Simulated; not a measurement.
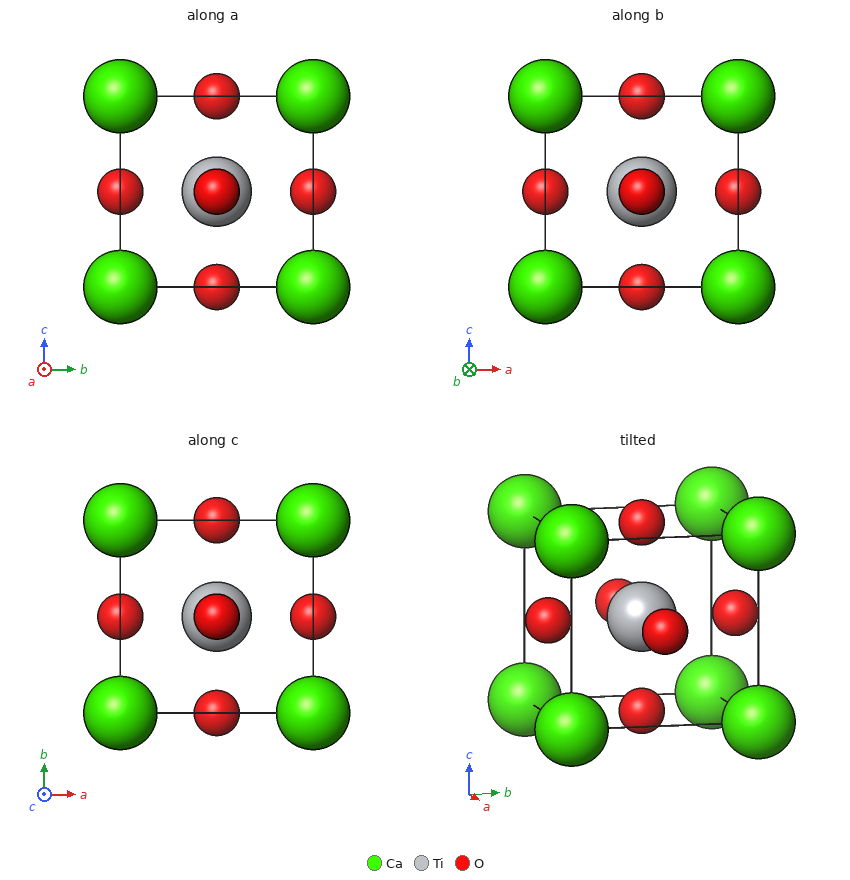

This spheres-only model is shown along the a axis, along the b axis, along the c axis and slightly off an axis. The unit cell is outlined; an atom on or near a face, edge or corner is repeated at each equivalent position.

Lattice parameters: a = 3.852 Å, b = 3.852 Å, c = 3.813 Å, α = 90.00°, β = 90.00°, γ = 90.00°. Put a along x and b in the xy plane.

### Give the structure in the form of a POSCAR file.

```
Ca Ti O
1.0
     3.852    0.000    0.000
     0.000    3.852    0.000
     0.000    0.000    3.813
Ca Ti O
1 1 3
Direct
  0.0000 0.0000 0.0000
  0.5000 0.5000 0.5000
  0.5000 0.5000 0.0000
  0.5000 0.0000 0.5000
  0.0000 0.5000 0.5000
```

The structure was taken from a structure type filled with these elements by a generator (whether the compound takes this form wasn't checked). The cell was then strained or its atoms displaced on purpose. It went into a calculation with the program.

At this level of theory the run's own cell isn't at rest (compressed, at 6 GPa), so its distances can differ from those at equilibrium, the more so the softer the solid.

The PBE single point behind this (5 atoms in its input) took 1.4 s on 2 threads of AMD EPYC 7R13 (Zen 3), with a peak memory of 0.38 GiB. Command: `dft run input.yaml --threads 2 --pin off --max-ram 29491MiB --backend cpu --events-out ev --progress --plain --runs-dir out`. The host was shared, so the time is rough. The program was a development build.
